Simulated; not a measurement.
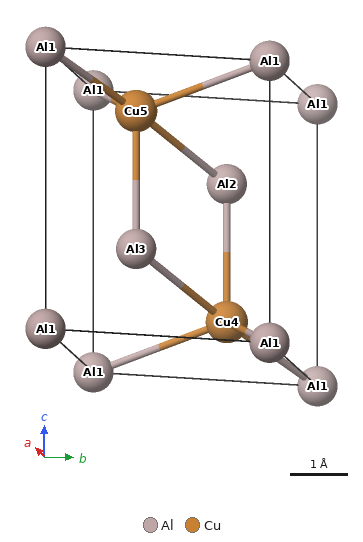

Figure 1. The input geometry of the first run (ball-and-stick view of the cell of the calculation, seen at an oblique angle; atoms are numbered from 1 in the order of the input). Near neighbours in the crystal (not all of them lie inside the picture): Al has 6 Cu at 2.52 Å; Al has 5 Cu at 2.46 to 2.58 Å; Cu has 8 Al at 2.46 to 2.58 Å.

**Al3Cu2: one change and its effect**

System: Al3Cu2 (P-3m1, 5 atoms in the cell).
Method of the first run: DFT, PBE, plane waves, PAW, Ueff = 8 eV on Cu d, no spin polarisation.

The structure was made by a generator, so it may or may not be a known phase. Text and figures count atoms from 1; the logs count them from 0 in places.

### Input, the first run
```yaml
crystal:
  lattice:
    - [4.1429942828, 0.0, 0.0]
    - [-2.0714971414, 3.5879382967, 0.0]
    - [0.0, 0.0, 5.0399715879]
  atoms:
    - { symbol: Al, position: [0.0, 0.0, 0.0] }
    - { symbol: Al, position: [0.3333333333, 0.6666666667, 0.6487161561] }
    - { symbol: Al, position: [0.6666666667, 0.3333333333, 0.3512838439] }
    - { symbol: Cu, position: [0.3333333333, 0.6666666667, 0.159666312] }
    - { symbol: Cu, position: [0.6666666667, 0.3333333333, 0.840333688] }
basis:
  ecutwfc: 420
kpoints:
  mp_grid: { grid: [12, 12, 8] }
hamiltonian:
  xc: pbe
  hubbard: { sites: [{ species: Cu, l: d, u_eff: 8.0 }], double_counting: fll }
scf:
  occupations: { method: fermi_dirac, width: 0.15 }
output:
  forces: true
  eigenvalues: true
  stress: true
relax:
  adjacent_minimum: "off"
  f_tol: 0.001
  max_steps: 60
  cell: { stress_tol: 0.01 }
```

Launched with:
```bash
dft run input.yaml --threads 1 --pin off --max-ram 2560MiB --backend cpu --events-out ev --progress --plain --runs-dir out
```

Hardware: 1 thread of Arm Neoverse V2, 24 GiB of memory available, shared host.

### Output, shortened to warnings, some set-up lines, iterations and results (the first run)
```
Basis set: ecut = 420 eV, 1433 PW (Γ), exchange–correlation on 60×60×72 points (8 copies of the dense FFT grid, shifted against one another)
Symmetry: 12 space group operations
k-points: 131 of 1152
Initial density: superposition of atomic densities (chi_scale 0.1, normalization cell, long waves of neutral atoms under a Hubbard term (reshape's long-wave potential 0.00 eV rms, cloud 2.53 Å wide))
[...]
SCF iter   1: F=—  HF=-14863.803546 eV  |F-HF|=—  |Δ(HF+E_count)|=         —  Δρ=1.45e-1  dr2=1.10e1  ethr=3.10e-3  ⟨swp⟩=6.6  Hψ=17120  notcnv=0
SCF iter   2: F=—  HF=-14862.987262 eV  |F-HF|=—  |Δ(HF+E_count)|=   8.16e-1  Δρ=7.12e-2  dr2=1.61e0  ethr=3.10e-3  ⟨swp⟩=3.0  Hψ=9653  notcnv=0  defer=1
SCF iter   3: F=—  HF=-14861.950712 eV  |F-HF|=—  |Δ(HF+E_count)|=    1.04e0  Δρ=2.71e-2  dr2=4.97e-1  ethr=3.10e-3  ⟨swp⟩=2.0  Hψ=8899  notcnv=0  defer=3
SCF iter   4: F=—  HF=-14861.813922 eV  |F-HF|=—  |Δ(HF+E_count)|=   1.37e-1  Δρ=8.44e-3  dr2=4.54e-2  ethr=1.06e-3  ⟨swp⟩=1.8  Hψ=5263  notcnv=0  defer=3
SCF iter   5: F=—  HF=-14861.817200 eV  |F-HF|=—  |Δ(HF+E_count)|=   3.28e-3  Δρ=4.39e-3  dr2=1.21e-2  ethr=9.65e-5  ⟨swp⟩=2.0  Hψ=5398  notcnv=0  defer=3
[... 51 lines ...]
SCF iter   2: F=—  HF=-14861.825263 eV  |F-HF|=—  |Δ(HF+E_count)|=   1.38e-6  Δρ=1.28e-7  dr2=1.13e-11  ethr=1.00e-12  ⟨swp⟩=3.2  Hψ=9238  notcnv=0
SCF iter   3: F=—  HF=-14861.825263 eV  |F-HF|=—  |Δ(HF+E_count)|=  1.82e-12  Δρ=4.74e-8  dr2=2.67e-12  ethr=1.00e-12  ⟨swp⟩=1.0  Hψ=3930  notcnv=0
SCF iter   4: F=-14861.825263 eV  HF=-14861.825263 eV  |F-HF|=1.82e-12  |Δ(HF+E_count)|=  5.46e-12  Δρ=5.49e-8  dr2=1.88e-12  ethr=1.00e-12  ⟨swp⟩=6.0  Hψ=16075  notcnv=0
SCF 7 converged in 4 iterations: F = -14861.825263 eV  dr2 = 1.88e-12
relax step   7: F+E_penalty+E_count = -14861.82526291 eV  Δ(F+E_penalty+E_count) = -6.461e-7 eV  max|allowed force component| = 5.873e-4 eV/Å  Δτ_max = 0.0000 Å  P = +0.000 …
basis re-selected at this cell: Δ(F+E_penalty+E_count) = -6.461e-7 eV, ΔP = +0.000 GPa vs the last step (what re-selecting the basis moved, of the pressure what is left beyond the Pulay correction that the steps carried, after the strain that the cell walked since its last selection, with what the …
SCF converged after 4 iterations
Free energy (F): -14861.825263 eV
Harris-Foulkes:  -14861.825263 eV  (|F-HF|=1.82e-12)
Internal energy: -14861.725081 eV  (E = F + TS)
E sigma→0 (E₀):  -14861.775172 eV
Entropy (-TS):   -0.100182 eV (-20.036 meV/atom)
Fermi energy:    10.381819 eV
--- Per-component energies (eV) ---
  E_band       = -992.067035
  E_kinetic    = 671.223725
  E_local      = -11824.156944  (includes V_loc(G=0)·N_el)
  E_nonlocal   = 819.098084
  E_hartree    = 5332.406392
  E_xc         = -298.308560
  E_vxc        = -318.125712  (∫ρ·V_xc dr)
  E_hubbard    = 1.495770  (on-site DFT+U / exact-exchange correction)
  E_vhub       = -75.479380  (the Hubbard potential's part of the band-sum identity)
  E_paw        = -4735.672183  (= ΣΔE_a)
  E_vpaw       = -929.440025  (= ΣTr[D̂ρ^β])
  E_aug_tail   = 0.000571  (compensation charges beyond the density's cutoff)
  E_ewald      = -4827.811935
  E_smearing   = -0.100182  (= −TS)
  E_closure    = 0.000000  (closes the sum)
  Σ components = -14861.825263   (vs F -14861.825263, Δ=0.00e0)
--- Forces (eV/Å), atoms counted from 1 ---
  atom   1  Al    -0.00000000    -0.00000000     0.00000000
  atom   2  Al     0.00000000    -0.00000000     0.00052803
  atom   3  Al     0.00000000     0.00000000    -0.00052803
  atom   4  Cu     0.00000000    -0.00000000    -0.00058729
  atom   5  Cu     0.00000000     0.00000000     0.00058729
  max |Σ_I F_I| component: 1.08e-19 eV/Å
--- Stress (GPa, compression-positive) ---
       -0.000352      -0.000000       0.000000
       -0.000000      -0.000352      -0.000000
        0.000000      -0.000000       0.002109
  P = ⅓ Tr σ = 0.0005 GPa (0.005 kbar)
Occupation matrices written to [file]
--- Relaxed structure (5 steps of the walk, 5 accepted, 2 SCFs on fresh bases) ---
  F+E_penalty+E_count = -14861.82526291 eV   max|allowed force component| = 5.873e-4 eV/Å   (the final SCF, on the basis selected at the relaxed cell)
  cell:  # Å, volume = 76.5606 Å³
    - [4.169907313806587, -7.823350492821532e-33, 8.109808087394518e-18]
[...]
```

The input of the second run differs as follows (lines with − go, lines with + come):
```diff
-  hubbard: { sites: [{ species: Cu, l: d, u_eff: 8.0 }], double_counting: fll }
```

What does this change do to the results?

The total energies belong to different models, so their difference says nothing on which is more stable or more accurate. The volume per atom goes from 15.31 to 15.02 Å³. The SCF takes 32 iterations over all geometry steps against 47. On the same kind of shared host the second run took about 0.54 times as long. The two runs start from different initial densities, which also moves the count.

### Output, shortened to warnings, some set-up lines, iterations and results (the second run)
```
Basis set: ecut = 420 eV, 1433 PW (Γ), exchange–correlation on 60×60×72 points (8 copies of the dense FFT grid, shifted against one another)
Symmetry: 12 space group operations
k-points: 131 of 1152
Initial density: superposition of atomic densities (neutral atoms: chi_scale 0, normalization atom), corrected by the library's trained network
[...]
SCF iter   1: F=—  HF=-14863.725410 eV  |F-HF|=—  |Δ(HF+E_count)|=         —  Δρ=2.00e-3  dr2=6.26e-3  ethr=1.77e-3  ⟨swp⟩=6.4  Hψ=17554  notcnv=0
SCF iter   2: F=—  HF=-14863.724856 eV  |F-HF|=—  |Δ(HF+E_count)|=   5.54e-4  Δρ=1.45e-3  dr2=3.72e-3  ethr=1.33e-5  ⟨swp⟩=1.8  Hψ=5289  notcnv=0
SCF iter   3: F=—  HF=-14863.724244 eV  |F-HF|=—  |Δ(HF+E_count)|=   6.11e-4  Δρ=1.27e-3  dr2=7.46e-4  ethr=7.91e-6  ⟨swp⟩=2.5  Hψ=5713  notcnv=0
SCF iter   4: F=—  HF=-14863.724090 eV  |F-HF|=—  |Δ(HF+E_count)|=   1.54e-4  Δρ=2.65e-4  dr2=9.52e-5  ethr=1.59e-6  ⟨swp⟩=2.0  Hψ=5260  notcnv=0
SCF iter   5: F=—  HF=-14863.724090 eV  |F-HF|=—  |Δ(HF+E_count)|=   1.76e-7  Δρ=9.39e-5  dr2=8.57e-6  ethr=2.02e-7  ⟨swp⟩=2.1  Hψ=5744  notcnv=0
[... 32 lines ...]
SCF iter   4: F=—  HF=-14863.724299 eV  |F-HF|=—  |Δ(HF+E_count)|=  2.96e-10  Δρ=3.03e-7  dr2=4.96e-11  ethr=1.00e-12  ⟨swp⟩=2.0  Hψ=5724  notcnv=0
SCF iter   5: F=—  HF=-14863.724299 eV  |F-HF|=—  |Δ(HF+E_count)|=  5.46e-12  Δρ=7.43e-8  dr2=2.77e-12  ethr=1.00e-12  ⟨swp⟩=1.0  Hψ=3930  notcnv=0
SCF iter   6: F=-14863.724299 eV  HF=-14863.724299 eV  |F-HF|=3.64e-12  |Δ(HF+E_count)|=    0.00e0  Δρ=3.83e-8  dr2=6.78e-13  ethr=1.00e-12  ⟨swp⟩=5.1  Hψ=13959  notcnv=0
SCF 5 converged in 6 iterations: F = -14863.724299 eV  dr2 = 6.78e-13
relax step   5: F+E_penalty+E_count = -14863.72429944 eV  Δ(F+E_penalty+E_count) = -8.053e-5 eV  max|allowed force component| = 6.580e-4 eV/Å  Δτ_max = 0.0000 Å  P = -0.001 …
basis re-selected at this cell: Δ(F+E_penalty+E_count) = -8.053e-5 eV, ΔP = +0.001 GPa vs the last step (what re-selecting the basis moved, of the pressure what is left beyond the Pulay correction that the steps carried, after the strain that the cell walked since its last selection, with what the …
SCF converged after 6 iterations
Free energy (F): -14863.724299 eV
Harris-Foulkes:  -14863.724299 eV  (|F-HF|=3.64e-12)
Internal energy: -14863.622689 eV  (E = F + TS)
E sigma→0 (E₀):  -14863.673494 eV
Entropy (-TS):   -0.101610 eV (-20.322 meV/atom)
Fermi energy:    10.825883 eV
--- Per-component energies (eV) ---
  E_band       = -947.176903
  E_kinetic    = 668.918787
  E_local      = -11715.662565  (includes V_loc(G=0)·N_el)
  E_nonlocal   = 799.333322
  E_hartree    = 5259.837824
  E_xc         = -300.137923
  E_vxc        = -320.537731  (∫ρ·V_xc dr)
  E_paw        = -4719.135079  (= ΣΔE_a)
  E_vpaw       = -898.904908  (= ΣTr[D̂ρ^β])
  E_aug_tail   = 0.000546  (compensation charges beyond the density's cutoff)
  E_ewald      = -4856.777602
  E_smearing   = -0.101610  (= −TS)
  E_closure    = 0.000000  (closes the sum)
  Σ components = -14863.724299   (vs F -14863.724299, Δ=0.00e0)
--- Forces (eV/Å), atoms counted from 1 ---
  atom   1  Al     0.00000000     0.00000000     0.00000000
  atom   2  Al    -0.00000000     0.00000000    -0.00004737
  atom   3  Al     0.00000000    -0.00000000     0.00004737
  atom   4  Cu    -0.00000000     0.00000000    -0.00065802
  atom   5  Cu     0.00000000    -0.00000000     0.00065802
  max |Σ_I F_I| component: 4.63e-18 eV/Å
--- Stress (GPa, compression-positive) ---
       -0.001079      -0.000000      -0.000000
       -0.000000      -0.001079      -0.000000
       -0.000000      -0.000000      -0.002214
  P = ⅓ Tr σ = -0.0015 GPa (-0.015 kbar)
--- Relaxed structure (4 steps of the walk, 4 accepted, 1 SCFs on fresh bases) ---
  F+E_penalty+E_count = -14863.72429944 eV   max|allowed force component| = 6.580e-4 eV/Å   (the final SCF, on the basis selected at the relaxed cell)
  cell:  # Å, volume = 75.0965 Å³
    - [4.144932433049512, -3.0283937391567223e-33, 1.0145430454601481e-18]
    - [-2.072466216524756, 3.589616783990919, -5.072715227300747e-19]
    - [1.2341962780409886e-18, 1.7269007359558277e-33, 5.047241122116337]
  atoms:
[...]
```

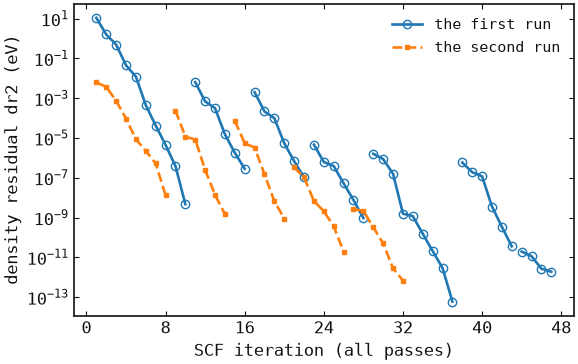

Figure 2. Convergence of the two runs: density residual dr2 against the SCF iteration. A break in a curve parts two SCF passes. The first run takes 47 iterations in all, and the second run takes 32.

### The two runs side by side

| quantity | the first run | the second run |
| --- | --- | --- |
| outcome | converged | converged |
| free energy per atom (eV) | −2972.3651 | −2972.7449 |
| energy per atom, smearing taken to zero (eV) | −2972.3550 | −2972.7347 |
| gap on the mesh (eV) | 0.00 | 0.00 |
| pressure (GPa) | 0.00 | 0.00 |
| volume per atom (Å³) | 15.31 | 15.02 |
| largest force (eV/Å) | 0.001 | 0.001 |
| SCF iterations | 47 | 32 |
| irreducible k-points | 131 | 131 |
| wall time (shared host) | 2.1 min | 68 s |
